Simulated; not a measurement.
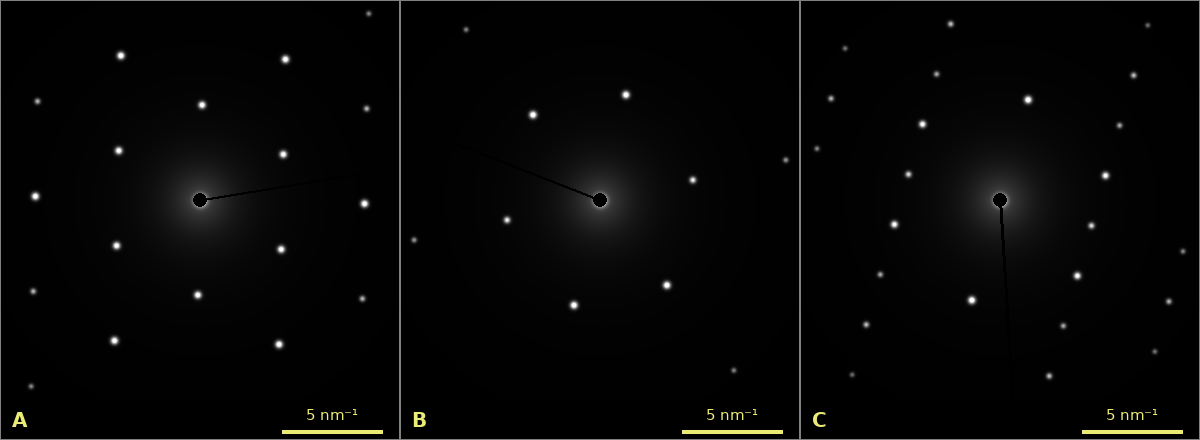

Computed electron diffraction patterns, 120 kV, single scattering only, B = 0.5 Å².

All three come from Fe, space group P6_3/mmc (No. 194), a = 2.430 Å, c = 3.843 Å (hexagonal axes). Structure: the input geometry of an electronic-structure calculation (not necessarily at equilibrium); the starting structure was generated, so it need not be a known form of this composition.

Question: Assign the zone axes [001], [100], [101] to A, B and C.

Answer: A is [001]: hexagonal net of 1 -1 0 at d = 2.10 Å and 1 0 0 at d = 2.10 Å, at 60.0°. B is [101]: centred rectangular net of 0 1 0 at d = 2.10 Å and 1 0 -1 at d = 1.85 Å, at 64.0°. C is [100]: rectangular net of 0 0 1 (itself extinct) at d = 3.84 Å and 0 1 0 at d = 2.10 Å, at 90.0°.

The run behind this (2 atoms in its input) took 6 s (wall time) on 2 threads (processor not recorded). The program was a development build.
